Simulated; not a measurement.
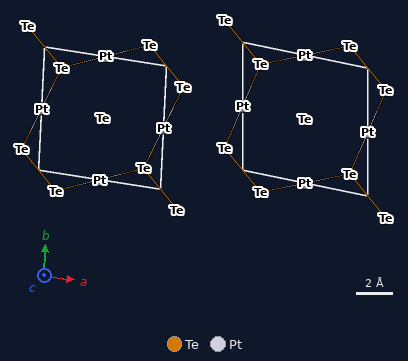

Two geometries of solid Te3Pt2 (a generated structure, set up in Cmmm), drawn at one scale. One is the start of a relaxation, the other its converged end. Style: ball-and-stick. Shown: the cell of the calculation, along the c axis.

Method: DFT PBE, scalar-relativistic, plane waves, PAW. Settings: plane-wave cutoff 420 eV; k-point mesh 6 × 6 × 14; occupations gaussian; smearing width 0.1 eV; no spin polarisation; cell and atoms relaxed; force threshold 0.01 eV/Å; at most 80 steps.

Which one is relaxed?

The left one is the relaxed one. The energy falls by 45.5 meV per cell of the calculation in 6 accepted moves (8 points after the start). The largest force component goes from 0.21 to 0.0026 eV/Å. Pressure: 0.53 GPa at the start and −0.01 GPa at the end. The line search rejected the trial step at point 1 of the run, counted from 0. The SCF was repeated once at an unchanged geometry on a basis and grid sized afresh for the cell, which shifted the energy by 0.5 meV per cell of the calculation at most. The largest moves relative to the cell, 0.019 Å, are those of Te atoms. Pt stays in place. The drawn cell changes as follows: a = b 7.110 → 6.858 Å (−3.5 %), c 2.907 → 2.998 Å (+3.1 %), γ 101.7° → 96.1°; the volume changes by −2.6 %. Some distances before and after: Te–Te 3.178 → 2.979 Å, Te–Te 2.907 → 2.998 Å, Pt–Te 2.530 → 2.526 Å. Among the angles between lasting bonds that change: Pt–Te–Pt 125.1° → 130.3°, Te–Te–Pt 117.5° → 114.8°. The space group stays Cmmm (No. 65).

Time and hardware: the PBE cell relaxation behind this (5 atoms in its input) took 14 min of wall time on one thread of Intel Xeon at 2.5 GHz (Skylake/Cascade Lake), with a peak memory of 0.79 GiB. Command: `dft run input.yaml --threads 1 --pin off --max-ram 2560MiB --backend cpu --events-out ev --progress --plain --runs-dir out`. The host was shared, and the program was a development build.
